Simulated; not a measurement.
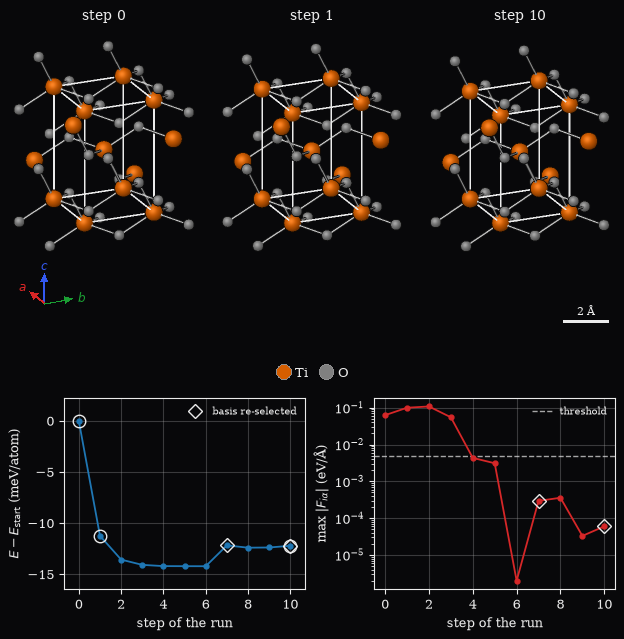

Frames of a relaxation of crystalline TiO2 (built on the tetragonal host type), marked on the history of the run. A ball-and-stick model of the cell of the calculation, seen from a free direction.

Method: DFT, PBEsol, plane waves, PAW.

Input
```yaml
crystal:
  lattice:
    - [3.3885189007, 0.0, 0.0]
    - [0.0, 3.3885189007, 0.0]
    - [0.0, 0.0, 5.3419908032]
  atoms:
    - { symbol: Ti, position: [0.0, 0.0, 0.0] }
    - { symbol: Ti, position: [0.5, 0.5, 0.5] }
    - { symbol: O, position: [0.0, 0.5, 0.3431934238] }
    - { symbol: O, position: [0.0, 0.5, 0.8431934238] }
    - { symbol: O, position: [0.5, 0.0, 0.6568065762] }
    - { symbol: O, position: [0.5, 0.0, 0.1568065762] }
kpoints:
  mp_grid: { grid: [8, 8, 4] }
hamiltonian:
  xc: pbesol
scf:
  occupations: { method: fermi_dirac, width: 0.02 }
relax:
  f_tol: 0.005
  cell: {}
```

Command:
```bash
dft run input.yaml --threads 2 --pin off --max-ram 29491MiB --backend cpu --events-out ev --progress --plain --runs-dir out
```

**Describe the path.**

After 8 accepted moves (10 points after the start) the energy has fallen by 12.2 meV per atom. Largest force component: 0.063 eV/Å at the start, under 0.0001 eV/Å at the end. Pressure: −7.10 GPa at the start and −0.02 GPa at the end. At 2 points the geometry stayed and the basis and grid were re-selected for the new cell (energy shift of 2.0 meV per atom at most each time). The largest moves relative to the cell, 0.051 Å, are those of O3, O4, O5 and O6. O4 goes along −c. Ti stays in place. Cell: a = b 3.389 → 3.361 Å (−0.8 %), c 5.342 → 5.134 Å (−3.9 %). Volume −5.4 %. Near-neighbour distances that change, for instance: Ti1–O4 1.890 → 1.886 Å. The space group stays P4_2/nmc (No. 137). Energy changes below include the shifts from bases selected anew. From step 0 to 1: O atoms move most (0.02 Å), volume −3.4 %, energy −11.2 meV per atom. From step 1 to 10: O atoms move most (0.03 Å), volume −2.2 %, energy −1.0 meV per atom.

| step | E − E(0), meV/atom | largest force component, eV/Å | pressure, GPa | volume, Å³/atom | note |
| --- | --- | --- | --- | --- | --- |
| 0 | 0.00 | 0.0626 | -7.10 | 10.223 |  |
| 1 | -11.23 | 0.0997 | -1.23 | 9.879 |  |
| 2 | -13.56 | 0.1078 | 1.00 | 9.718 |  |
| 3 | -14.07 | 0.0548 | 0.72 | 9.695 |  |
| 4 | -14.19 | 0.0043 | -0.05 | 9.697 |  |
| 5 | -14.20 | 0.0031 | -0.01 | 9.697 |  |
| 6 | -14.20 | 0.0000 | 0.00 | 9.696 |  |
| 7 | -12.16 | 0.0003 | -0.40 | 9.696 | same geometry, new basis |
| 8 | -12.39 | 0.0004 | 0.05 | 9.663 |  |
| 9 | -12.37 | 0.0000 | 0.00 | 9.667 |  |
| 10 | -12.20 | 0.0001 | -0.02 | 9.667 | same geometry, new basis |

The PBEsol relaxation behind this (6 atoms in its input) took 17 s of wall time on 2 threads of AMD EPYC 7R13 (Zen 3), with a peak memory of 0.52 GiB. The machine was shared, and the program was a development build.
